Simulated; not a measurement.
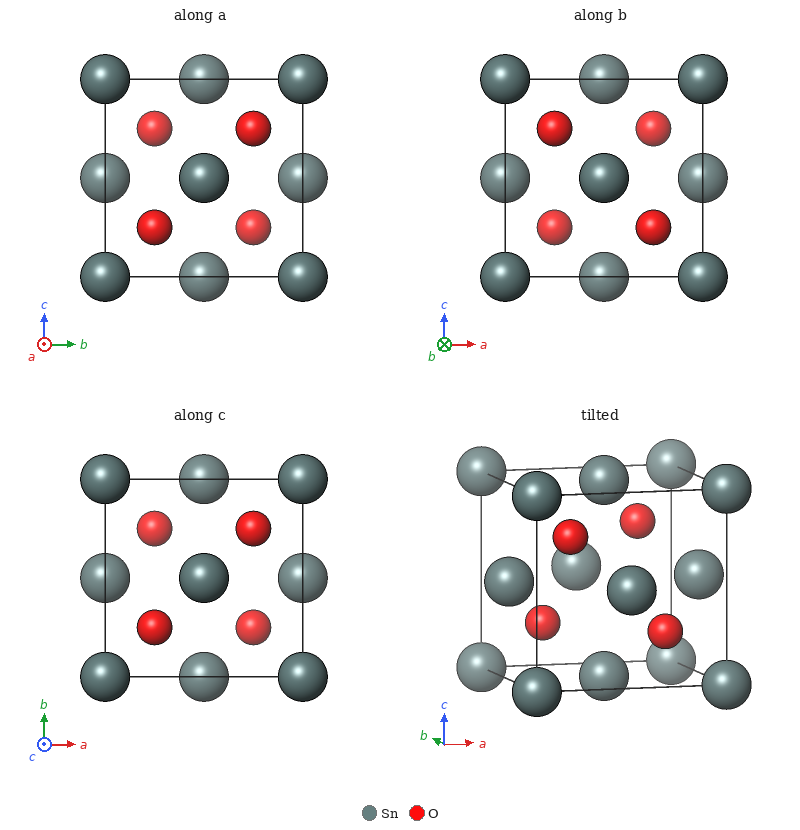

The structure above is drawn in spheres-only style and viewed along the a axis, along the b axis, along the c axis and slightly off an axis. The conventional unit cell is drawn as a box.

Lattice parameters: a = 5.1546 Å, b = 5.1546 Å, c = 5.1546 Å, α = 90.000°, β = 90.000°, γ = 90.000°.

Write down what is shown as a CIF in P1 with every atom of the cell.

Answer.
```cif
data_structure
_symmetry_space_group_name_H-M 'P 1'
_symmetry_Int_Tables_number 1
_cell_length_a 5.1546
_cell_length_b 5.1546
_cell_length_c 5.1546
_cell_angle_alpha 90.000
_cell_angle_beta 90.000
_cell_angle_gamma 90.000
_cell_volume 136.96
loop_
_atom_site_label
_atom_site_type_symbol
_atom_site_fract_x
_atom_site_fract_y
_atom_site_fract_z
_atom_site_occupancy
Sn1 Sn 0.0000 0.0000 0.0000 1
O1 O 0.2500 0.2500 0.7500 1
Sn2 Sn 0.0000 0.5000 0.5000 1
O2 O 0.2500 0.7500 0.2500 1
Sn3 Sn 0.5000 0.0000 0.5000 1
O3 O 0.7500 0.2500 0.2500 1
Sn4 Sn 0.5000 0.5000 0.0000 1
O4 O 0.7500 0.7500 0.7500 1
```

The structure comes from a structure type filled with these elements by a generator (whether the compound takes this form wasn't checked). Earlier steps of the study, as a rule a relaxation of our own, may have changed the cell and positions, so they can lie some per cent off the listed ones. It was run through an electronic-structure code as a DFT input.

At this level of theory the run's own cell isn't at rest (compressed, at 14 GPa), so its distances can differ from those at equilibrium, the more so the softer the solid.

The PBE0 single point behind this (2 atoms in its input) took 18 s of wall time on 4 threads of Arm Neoverse V1, with a peak memory of 1.1 GiB. The command was `dft run input.yaml --threads 4 --pin off --max-ram 12288MiB --backend cpu --events-out ev --progress --plain --runs-dir out`. The host was shared, and the program was a development build.
